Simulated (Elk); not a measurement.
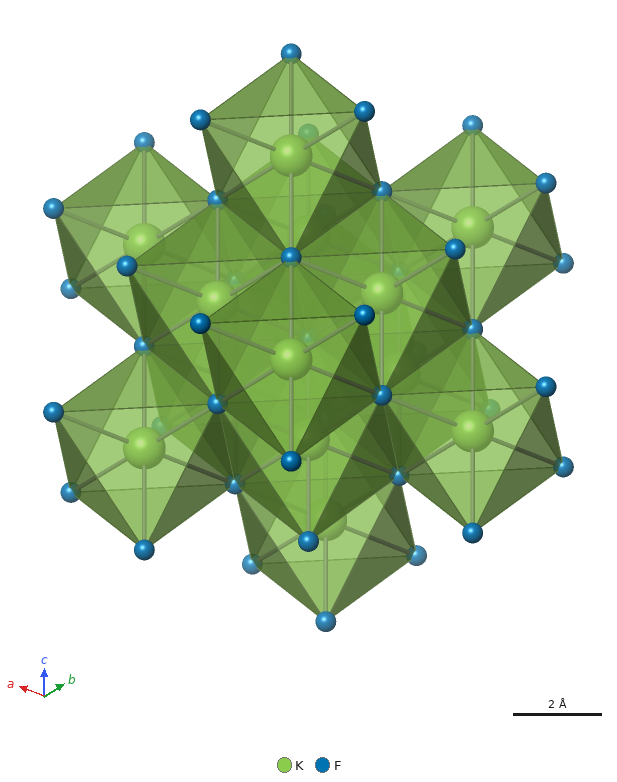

*The input geometry (polyhedral view of the cell 2 times as large as that of the calculation, set on its symmetry axes, seen at an oblique angle; polyhedra are completed across the faces of the cell). An atom can appear more than once, as a periodic image.*

Run report: KF, single-point calculation

- system: KF (Fm-3m, 4 atoms in the cell)
- method: DFT, PBEsol, all-electron APW+lo, Dirac cores, scalar-relativistic bands, no spin polarisation (Elk 11.2.3 (patched build))

It belongs to a series of runs on one base structure; here: bulk in the slab's orientation, Elk.

## Standard output
```
┌─────────────────────────────────┐
│ Elk code version 11.2.3 started │
└─────────────────────────────────┘

Info(readinput): the functional depends on the density's gradient
 twice the muffin-tin radial points are taken where nrmtscf is not given

┌──────────────────┐
│ Current task : 0 │
└──────────────────┘

┌──────────────────┐
│ Elk code stopped │
└──────────────────┘
```

## INFO.OUT (set-up, first and last loops)
```
┌─────────────────────────┐
│ Elk code version 11.2.3 │
└─────────────────────────┘

All units are atomic (Hartree, Bohr, etc.)

┌─────────────────────────────────────────────────┐
│ Ground-state run starting from atomic densities │
└─────────────────────────────────────────────────┘

Lattice vectors :
  -5.015674212       5.015674212       0.000000000
   0.000000000       0.000000000       10.03134842
   5.015674212       5.015674212       0.000000000

Reciprocal lattice vectors :
 -0.6263550065      0.6263550065       0.000000000
   0.000000000      -0.000000000      0.6263550065
  0.6263550065      0.6263550065      -0.000000000

Unit cell volume      :    504.7170198
Brillouin zone volume :   0.4914639367

Muffin-tin inner radius fraction :   0.1000000000E-01

Nuclei treated as point charges

Species : 1 (K)
 parameters loaded from : K.in
 name : potassium
 nuclear charge    :   -19.00000000
 electronic charge :    19.00000000
 atomic mass :    71271.84090
 muffin-tin radius :    2.400000000
 number of radial points in muffin-tin :    749
 inner part over the whole radius :   0.9379114521E-02
 number on inner part of muffin-tin    :    529
 approximate nuclear radius :   0.6514746337E-04
 number of mesh points to nuclear radius :    254
 atomic positions (lattice), magnetic fields (Cartesian) :
  1 :   0.00000000  0.00000000  0.00000000    0.00000000  0.00000000  0.00000000
  2 :   0.50000000  0.50000000  0.50000000    0.00000000  0.00000000  0.00000000

Species : 2 (F)
 parameters loaded from : F.in
 name : fluorine
 nuclear charge    :   -9.000000000
 electronic charge :    9.000000000
 atomic mass :    34631.97045
 muffin-tin radius :    2.000000000
 number of radial points in muffin-tin :    449
 inner part over the whole radius :   0.9555971339E-02
 number on inner part of muffin-tin    :    313
 approximate nuclear radius :   0.5278478738E-04
 number of mesh points to nuclear radius :    141
 atomic positions (lattice), magnetic fields (Cartesian) :
  1 :   0.50000000  0.00000000  0.50000000    0.00000000  0.00000000  0.00000000
  2 :   0.00000000  0.50000000  0.00000000    0.00000000  0.00000000  0.00000000

Total number of atoms per unit cell :    4
Total muffin-tin volume :    182.8323149
 ratio of muffin-tin to unit cell volume :   0.3622471755

Spin treatment :
 spin-unpolarised

Number of Bravais lattice symmetries :   16
Number of crystal symmetries         :   32
Crystal has inversion symmetry
Real symmetric eigensolver will be used

k-point grid :      7     5     7
k-point offset :    0.000000000       0.000000000       0.000000000
k-point set is reduced with full crystal symmetry group
Total number of k-points :       30

Muffin-tin radius times maximum |G+k| :    7.000000000
 using average radius
Maximum |G+k| for APW functions       :    3.181818182
Maximum (1/2)|G+k|²                   :    5.061983471
Maximum |G| for potential and density :    12.00000000
Constant for pseudocharge density :    7
 order of it for each species :   14  14
 order of it for pair densities of each species (exact exchange by exxq0 0: 14) :   12   7
Radial integration step length :    4

G-vector grid sizes :     28    40    28
Number of G-vectors :    14735

Maximum angular momentum used for
 APW functions            :    8
 outer part of muffin-tin :    6
 inner part of muffin-tin :    3

Total nuclear charge    :   -56.00000000
Total core charge       :    24.00000000
Total valence charge    :    32.00000000
Total excess charge     :    0.000000000
Total electronic charge :    56.00000000

Effective Wigner radius, rₛ :    1.290992655

Number of empty states         :     24
Total number of valence states :     41
Total number of core states    :     24

Third-order local-orbitals added for an l without core states : T
Total number of local-orbitals :     58

Exchange-correlation functional :     22     0     0
 PBEsol, Phys. Rev. Lett. 100, 136406 (2008)
 gradient requirement :    1
 generalised gradient approximation (GGA)

Smearing type :    3
 Fermi-Dirac
Smearing width :   0.7300000000E-03
Effective electronic temperature (K) :    230.5157681

Mixing type :    3
 Broyden mixing, J. Phys. A: Math. Gen. 17, L317 (1984)

Kohn-Sham potential initialised from atomic data

┌──────────────────────────────┐
│ Self-consistent loop started │
└──────────────────────────────┘

┌─────────────────┐
│ Loop number : 1 │
└─────────────────┘

Energies :
 Fermi                       :    -0.22917888764831
 sum of occupied eigenvalues :     -800.19864813801
 electron kinetic            :      1412.5622501932
 core electron kinetic       :      1289.1824490209
 Coulomb                     :     -2728.8175658499
 Coulomb potential           :     -2092.4085496269
 nuclear-nuclear             :     -239.17000821444
 electron-nuclear            :     -2893.6494054560
 Hartree                     :      404.00184782054
 Madelung                    :     -1682.6132910364
 xc potential                :     -120.35234870431
 exchange                    :     -83.548350896126
 correlation                 :     -2.4945689331638
 electron entropic           :    -0.17819644563074E-11
 total energy                :     -1402.2982354859

Charges :
 core                        :    24.00000000
 valence                     :    32.00000000
 interstitial                :    2.448223412
 muffin-tins (core leakage)
  species : 1 (K)
   atom 1                    :    17.52171461     ( -0.6261910812E-06)
   atom 2                    :    17.52171461     ( -0.6261910812E-06)
  species : 2 (F)
   atom 1                    :    9.254173681     ( -0.1003051573E-05)
   atom 2                    :    9.254173681     ( -0.1003051573E-05)
 total in muffin-tins        :    53.55177659
 total calculated charge     :    56.00022889
 total charge                :    56.00000000
 error                       :   0.2288915175E-03

┌─────────────────┐
│ Loop number : 2 │
└─────────────────┘

Energies :
 Fermi                       :    -0.22602340203050
 sum of occupied eigenvalues :     -800.12509045543
 electron kinetic            :      1412.4189192150
 core electron kinetic       :      1289.1534775737
 Coulomb                     :     -2728.7541207675
 Coulomb potential           :     -2092.4103813080
 nuclear-nuclear             :     -239.17000821444
 electron-nuclear            :     -2893.5200897572
 Hartree                     :      403.93597720408
 Madelung                    :     -1682.5489301135
 xc potential                :     -120.13362836243
 exchange                    :     -83.536548994183
 correlation                 :     -2.4944413159989
 electron entropic           :    -0.17868065195719E-11
 total energy                :     -1402.3661918627

Charges :
 core                        :    24.00000000
 valence                     :    32.00000000
 interstitial                :    2.455800078
 muffin-tins (core leakage)
  species : 1 (K)
   atom 1                    :    17.52353291     ( -0.6262416790E-06)
   atom 2                    :    17.52353291     ( -0.6262416790E-06)
  species : 2 (F)
   atom 1                    :    9.248567050     ( -0.1003051810E-05)
   atom 2                    :    9.248567050     ( -0.1003051810E-05)
 total in muffin-tins        :    53.54419992
 total calculated charge     :    56.00022850
 total charge                :    56.00000000
 error                       :   0.2285020335E-03

RMS change in Kohn-Sham potential (target) :   0.8186666487     (  0.1000000000E-05)
Absolute change in total energy (target)   :   0.6795637679E-01 (  0.1000000000E-04)

[... loops left out ...]

┌──────────────────┐
│ Loop number : 16 │
└──────────────────┘

Energies :
 Fermi                       :    -0.37733577448957E-01
 sum of occupied eigenvalues :     -794.23996865978
 electron kinetic            :      1409.8105622339
 core electron kinetic       :      1289.0541669859
 Coulomb                     :     -2726.3270799123
 Coulomb potential           :     -2092.3338335286
 nuclear-nuclear             :     -239.17000821444
 electron-nuclear            :     -2888.6884791492
 Hartree                     :      401.53140745140
 Madelung                    :     -1680.1601631480
 xc potential                :     -111.71669736504
 exchange                    :     -83.080685067316
 correlation                 :     -2.4901127914243
 electron entropic           :    -0.17311779389678E-11
 total energy                :     -1402.0873155372

Charges :
 core                        :    24.00000000
 valence                     :    32.00000000
 interstitial                :    2.781981947
 muffin-tins (core leakage)
  species : 1 (K)
   atom 1                    :    17.61694256     ( -0.6274095696E-06)
   atom 2                    :    17.61694256     ( -0.6274095696E-06)
  species : 2 (F)
   atom 1                    :    8.992066469     ( -0.1003050436E-05)
   atom 2                    :    8.992066469     ( -0.1003050436E-05)
 total in muffin-tins        :    53.21801805
 total calculated charge     :    56.00022592
 total charge                :    56.00000000
 error                       :   0.2259207962E-03

RMS change in Kohn-Sham potential (target) :   0.3817466213E-07 (  0.1000000000E-05)
Absolute change in total energy (target)   :   0.5125471262E-05 (  0.1000000000E-04)

Convergence targets achieved

┌──────────────────┐
│ Loop number : 17 │
└──────────────────┘

Energies :
 Fermi                       :    -0.37733573214888E-01
 sum of occupied eigenvalues :     -794.23996854831
 electron kinetic            :      1409.8105622853
 core electron kinetic       :      1289.0541668730
 Coulomb                     :     -2726.3270797972
 Coulomb potential           :     -2092.3338334246
 nuclear-nuclear             :     -239.17000821444
 electron-nuclear            :     -2888.6884790143
 Hartree                     :      401.53140743147
 Madelung                    :     -1680.1601630850
 xc potential                :     -111.71669740903
 exchange                    :     -83.080685059951
 correlation                 :     -2.4901127923062
 electron entropic           :    -0.17311781379866E-11
 total energy                :     -1402.0873153642

Charges :
 core                        :    24.00000000
 valence                     :    32.00000000
 interstitial                :    2.781981955
 muffin-tins (core leakage)
  species : 1 (K)
   atom 1                    :    17.61694256     ( -0.6274105822E-06)
   atom 2                    :    17.61694256     ( -0.6274105822E-06)
  species : 2 (F)
   atom 1                    :    8.992066468     ( -0.1003050609E-05)
   atom 2                    :    8.992066468     ( -0.1003050609E-05)
 total in muffin-tins        :    53.21801805
 total calculated charge     :    56.00022592
 total charge                :    56.00000000
 error                       :   0.2259208048E-03

┌──────────────────────────────┐
│ Self-consistent loop stopped │
└──────────────────────────────┘

Wrote STATE.OUT
```

## File EVALCORE.OUT
```
Species :    1 (K), atom :    1
 n =  1, l =  0, k =  1 :   -128.9399698
 n =  2, l =  0, k =  1 :   -12.66543717
 n =  2, l =  1, k =  1 :   -10.05489951
 n =  2, l =  1, k =  2 :   -9.948821644

Species :    1 (K), atom :    2
 n =  1, l =  0, k =  1 :   -128.9399698
 n =  2, l =  0, k =  1 :   -12.66543717
 n =  2, l =  1, k =  1 :   -10.05489951
 n =  2, l =  1, k =  2 :   -9.948821644

Species :    2 (F), atom :    1
 n =  1, l =  0, k =  1 :   -23.88152955

Species :    2 (F), atom :    2
 n =  1, l =  0, k =  1 :   -23.88152955
```

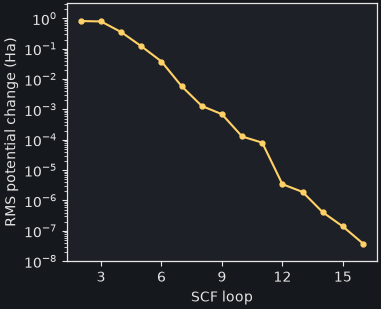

*Convergence of the self-consistent field: RMS potential change against the SCF loop.*

The residual falls at every step.

This output came from the following input.

## The input (elk.in)
```
tasks
  0

xctype
  22

rgkmax
  7.0

gmaxvr
  12.0

lmaxapw
  8

lmaxo
  6

lmaxi
  3

nrmtscf
  1.5

nempty
  6

epspot
  1e-06

epsengy
  1e-05

maxscl
  120

lradstp
  4

swidth
  0.00073

tshift
  .false.

sppath
  './'

avec
  -5.01567421173 5.01567421173 0.00000000000
  0.00000000000 0.00000000000 10.03134842345
  5.01567421173 5.01567421173 0.00000000000

atoms
  2
  'K.in'
  2
  -0.000000000000 0.000000000000 0.000000000000   0.000 0.000 0.000
  0.500000000000 0.500000000000 0.500000000000   0.000 0.000 0.000
  'F.in'
  2
  0.500000000000 0.000000000000 0.500000000000   0.000 0.000 0.000
  0.000000000000 0.500000000000 0.000000000000   0.000 0.000 0.000

ngridk
  7 5 7
```

## Species file K.in
```
 'K'                                        : spsymb
 'potassium'                                : spname
  -19.0000                                  : spzn
   71271.84090                              : spmass
  0.458831E-06    2.4000    60.4167    500    : rminsp, rmt, rmaxsp, nrmt
   8                                        : nstsp
   1   0   1   2.00000  T                   : nsp, lsp, ksp, occsp, spcore
   2   0   1   2.00000  T
   2   1   1   2.00000  T
   2   1   2   4.00000  T
   3   0   1   2.00000  F
   3   1   1   2.00000  F
   3   1   2   4.00000  F
   4   0   1   1.00000  F
   1                                        : apword
    0.1500   0  F                           : apwe0, apwdm, apwve
   0                                        : nlx
  5    : nlorb
   0   2                                    : lorbl, lorbord
    0.1500   0  F                           : lorbe0, lorbdm, lorbve
    0.1500   1  F
   1   2                                    : lorbl, lorbord
    0.1500   0  F                           : lorbe0, lorbdm, lorbve
    0.1500   1  F
   0   2                                    : lorbl, lorbord
    0.1500   0  F                           : lorbe0, lorbdm, lorbve
   -1.2928   0  T
   1   2                                    : lorbl, lorbord
    0.1500   0  F                           : lorbe0, lorbdm, lorbve
   -0.6889   0  T
   2   2
    0.3000   0  F
    0.3000   1  F
```

## Species file F.in
```
 'F'                                        : spsymb
 'fluorine'                                 : spname
  -9.00000                                  : spzn
   34631.97045                              : spmass
  0.666667E-06    2.0000    28.4379    300    : rminsp, rmt, rmaxsp, nrmt
   4                                        : nstsp
   1   0   1   2.00000  T                   : nsp, lsp, ksp, occsp, spcore
   2   0   1   2.00000  F
   2   1   1   2.00000  F
   2   1   2   3.00000  F
   1                                        : apword
    0.1500   0  F                           : apwe0, apwdm, apwve
   0                                        : nlx
   4                                        : nlorb
   0   2                                    : lorbl, lorbord
    0.1500   0  F                           : lorbe0, lorbdm, lorbve
    0.1500   1  F
   1   2                                    : lorbl, lorbord
    0.1500   0  F                           : lorbe0, lorbdm, lorbve
    0.1500   1  F
   0   2                                    : lorbl, lorbord
    0.1500   0  F                           : lorbe0, lorbdm, lorbve
   -1.0894   0  T
   1   2                                    : lorbl, lorbord
    0.1500   0  F                           : lorbe0, lorbdm, lorbve
   -0.4142   0  T
```

Run as:
```bash
OMP_NUM_THREADS=2 elk
```

## Summary

| quantity | value |
| --- | --- |
| outcome | converged |
| space group (tolerance 0.01 Å) | Fm-3m (225) |
| total energy | −1402.087315 hartree |
| Fermi energy | −0.037734 hartree |
| hardware | 2 threads of Intel Xeon @ 2.90GHz (Ice Lake), 192 GiB of memory available, shared host |
| wall time | 13 s (CPU time 25 s) |
| peak memory | 0.08 GiB |
